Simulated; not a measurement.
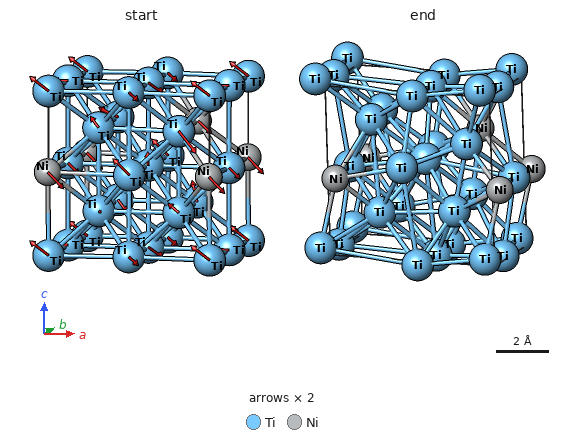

The structure of a crystal of Ti₇Ni (a generated structure, set up in P1) (coarse preliminary run) before (left) and after (right) a relaxation, at one scale. The red arrows give the displacements (the part carried along by the change of the cell is left out), magnified 2 times.

Style: ball-and-stick. Shown: the cell of the calculation, slightly off an axis.

Case: elements placed on the bcc lattice at random.

Theory: DFT PBEsol, scalar-relativistic, plane waves, PAW.

The input:
```yaml
crystal:
  lattice:
    - [6.42638844, 0.0, 0.0]
    - [0.0, 6.42638844, 0.0]
    - [0.0, 0.0, 6.42638844]
  atoms:
    - { symbol: Ti, position: [0.0006539748, 0.0022064175, 0.9961787726] }
    - { symbol: Ti, position: [0.4989493547, 0.0008761788, 0.0017339376] }
    - { symbol: Ti, position: [0.0017515122, 0.5015202434, 0.9996121214] }
    - { symbol: Ti, position: [0.2529453405, 0.2507888679, 0.2448149744] }
    - { symbol: Ti, position: [0.5016293742, 0.4998580823, 0.0001989181] }
    - { symbol: Ti, position: [0.5025161381, 0.0016447842, 0.4993033534] }
    - { symbol: Ti, position: [0.7498296472, 0.2471673765, 0.248676322] }
    - { symbol: Ti, position: [0.999699482, 0.5023596157, 0.4989500747] }
    - { symbol: Ti, position: [0.250613274, 0.7497608093, 0.2526294625] }
    - { symbol: Ti, position: [0.2515950126, 0.2472732788, 0.7518481551] }
    - { symbol: Ti, position: [0.4980693139, 0.5031360981, 0.4990641177] }
    - { symbol: Ti, position: [0.7419835326, 0.7505767666, 0.2530242339] }
    - { symbol: Ti, position: [0.7503790362, 0.2488628264, 0.7434629566] }
    - { symbol: Ti, position: [0.251505693, 0.7492437644, 0.7562023493] }
    - { symbol: Ni, position: [0.9966707233, 0.9966511251, 0.5038538202], spin: 2.0 }
    - { symbol: Ni, position: [0.7472699002, 0.7504205447, 0.7478304925], spin: 2.0 }
  symmetry: { detect: false }
basis:
  ecutwfc: 420
kpoints:
  mp_grid: { grid: [2, 2, 2], shift: [0.5, 0.5, 0.5] }
hamiltonian:
  xc: pbesol
scf:
  occupations: { method: gaussian, width: 0.1 }
  lower_state_search: "off"
output:
  forces: true
  stress: true
  eigenvalues: true
  populations: true
magnetization:
  spin_polarized: true
relax:
  adjacent_minimum: "off"
  f_tol: 0.04
  max_steps: 50
  cell: { stress_tol: 0.3 }
```

Launched with:
```bash
dft run input.yaml --threads 4 --pin off --max-ram 9216MiB --backend cpu --events-out ev --progress --plain --runs-dir out
```

Summarise the run.

Answer. Over 14 accepted moves (16 points after the start) the energy falls by 107 meV per atom. Largest force component: 0.47 eV/Å at the start, 0.036 eV/Å at the end. The pressure goes from −7.09 to 0.02 GPa. The line search rejected the trial step at point 14 of the run, counted from 0. At 1 point the geometry stayed and the basis and grid were re-selected for the new cell (energy shift of 0.1 meV per atom at most each time). Ti13 moves most relative to the cell: 0.66 Å along [1 −1 −1]. Largest moves by element: Ti 0.66 Å, Ni 0.47 Å. The drawn cell changes as follows: a 6.426 → 6.590 Å (+2.5 %), b 6.426 → 5.817 Å (−9.5 %), c 6.426 → 6.588 Å (+2.5 %), α 90.0° → 87.7°, β 90.0° → 94.2°, γ 90.0° → 92.3°; the volume changes by −5.2 %. Near-neighbour distances that change, for instance: Ti12–Ti13 4.493 → 3.519 Å, Ti10–Ti13 3.206 → 4.006 Å, Ti7–Ti13 3.247 → 4.002 Å, Ti5–Ti13 2.807 → 3.492 Å. New near contacts form, among them: Ti12–Ni16 (3.18 → 2.61 Å), Ti13–Ni16 (3.20 → 2.58 Å). The space group, which depends on the tolerance, stays P1 (No. 1). The program noted that the starting moments weren't kept. The run may lie on a higher electronic state than the lowest, so the end point isn't shown to be the ground-state structure. Cost: 7.1 min on 4 threads of Intel(R) Xeon(R) Platinum 8375C CPU @ 2.90GHz (Ice Lake) (shared host), peak memory 1.1 GiB.

Limits of the set-up: the k-point mesh may be coarse for a cell with partly filled bands.
